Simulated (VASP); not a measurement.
This input was run:

POSCAR:
```
LiTiO2
1.0
    1.4713499300      2.5484508500      0.0000000000
   -1.4713499300      2.5484508500      0.0000000000
    0.0000000000     -1.6989675700      4.8954172600
Li Ti O
1 1 2
Direct
    0.5000000000      0.5000000000      0.5000000000
    0.0000000000      0.0000000000      0.0000000000
    0.2592000000      0.2592000000      0.7776000000
    0.7408000000      0.7408000000      0.2224000000
```

INCAR.step1:
```
ALGO = Normal
EDIFF = 1E-6
ENCUT = 520
GGA = PE
ISIF = 2
ISMEAR = 1
LASPH = T
LCHARG = T
LMAXMIX = 4
LREAL = F
LWAVE = F
NBANDS = 22
NELM = 100
PREC = Accurate
SIGMA = 0.2813
```

KPOINTS.step1:
```
k-points
0
Gamma
  10 10 10
```

INCAR.step2:
```
ALGO = Normal
EDIFF = 1E-6
ENCUT = 520
GGA = PE
ICHARG = 11
ISIF = 2
ISMEAR = -5
LASPH = T
LCHARG = F
LMAXMIX = 4
LORBIT = 11
LREAL = F
LWAVE = F
NBANDS = 22
NEDOS = 1001
NELM = 100
PREC = Accurate
SIGMA = 0.2813
```

KPOINTS.step2:
```
k-points
0
Gamma
  15 15 15
```

System: LiTiO₂, space group R-3m (No. 166), 4 atoms in the primitive cell.

Method: PBE, VASP PAW PBE potentials, release 64 (Li_sv, Ti_sv, O), no spin polarisation, no spin-orbit coupling, 10×10×10 k mesh in the self-consistent step, 520 eV cutoff, Methfessel-Paxton smearing of 0.28 eV (VASP 6.6.1).

What will the density of states look like?

It is a metal. The density of states is about 2.9 per eV and cell at the Fermi level (mean within 0.1 eV) and changes fast nearby: within 0.3 eV it runs from 1.6 to 4 per eV and cell. By projected weight, the states within 0.3 eV of the Fermi level are Ti d (87 %). The tallest peak in the window is at 3.3 eV.

The density of states was taken on a 15×15×15 mesh with the tetrahedron method. An odd number of electrons without spin polarisation forces a metal; a magnetic or distorted state may lie lower. Semilocal functionals often make such compounds metallic where correlation or magnetic order opens a gap, which also shifts bond lengths. The cell was built by a generator and needn't be a form met in nature. The cell was built from a pattern and not relaxed, so its bond lengths can be off.

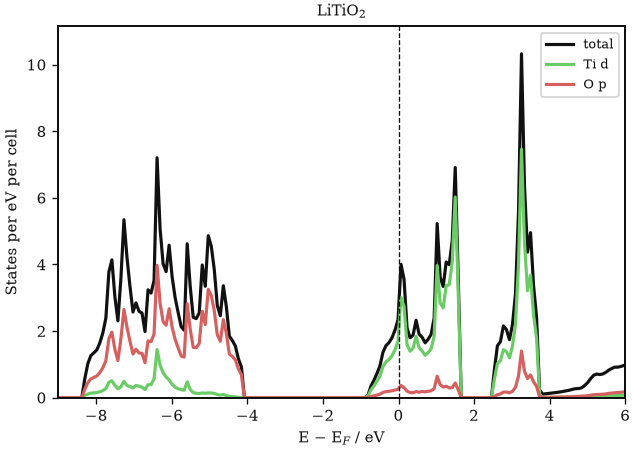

Density of states. Energies are counted from the Fermi level. The partial curves are projected inside the PAW spheres; the rest of the total lies in parts that aren't drawn and between the spheres.

Run time: the VASP run behind this (4 atoms in its input) took 1.9 min (wall time) on one MPI rank of Intel Xeon Platinum 8488C (Sapphire Rapids). The command was `mpirun -np 1 vasp_std > vasp.out`. The host was shared, so the time is rough.
